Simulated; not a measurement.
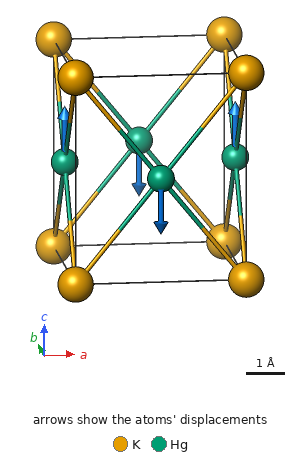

One vibrational mode of crystalline KHg$_{2}$ (a generated structure) at the zone centre. The blue arrows give the relative displacements of the atoms. A ball-and-stick model of the cell of the calculation, seen from a free direction.

The calculation used DFT PBE, scalar-relativistic, plane waves, PAW.

Input
```yaml
crystal:
  lattice:
    - [4.589503036, 0.0, 0.0]
    - [0.0, 4.589503036, 0.0]
    - [0.0, 0.0, 5.6609664058]
  atoms:
    - { symbol: K, position: [0.0, 0.0, 0.0] }
    - { symbol: Hg, position: [0.0, 0.5, 0.5] }
    - { symbol: Hg, position: [0.5, 0.0, 0.5] }
basis:
  ecutwfc: 420
kpoints:
  mp_grid: { grid: [10, 10, 8] }
hamiltonian:
  xc: pbe
scf:
  occupations: { method: fermi_dirac, width: 0.15 }
output:
  eigenvalues: true
phonons:
  method: dfpt
  eigenvectors: true
  qmesh: [2, 2, 1]
  temperatures: { t_max: 1000, t_step: 100 }
  qpath:
    path:
      - [[0.0, 0.0, 0.0], [0.0, 0.5, 0.0], [0.5, 0.5, 0.0], [0.0, 0.0, 0.0], [0.0, 0.0, 0.5], [0.0, 0.5, 0.5], [0.5, 0.5, 0.5], [0.0, 0.0, 0.5]]
      - [[0.0, 0.5, 0.0], [0.0, 0.5, 0.5]]
      - [[0.5, 0.5, 0.0], [0.5, 0.5, 0.5]]
    npoints: 8
```

Launched with:
```bash
dft run input.yaml --threads 1 --pin off --max-ram 3072MiB --backend cpu --events-out ev --progress --plain --runs-dir out
```

The frequencies depend somewhat on the k-mesh and the smearing.

**What mode is this, and where does it lie in the spectrum?**

This is the B₂u mode at 4.3 meV, the lowest optical level, silent by symmetry (neither infrared- nor Raman-active). The K atoms stay at rest; all motion is along c; atoms of one kind move against one another, with no net shift of their sublattice.

Run time: the PBE phonon run behind this took 14 min of wall time on one thread of Arm Neoverse V2, with a peak memory of 1.7 GiB. The host was shared, and the program was a development build.
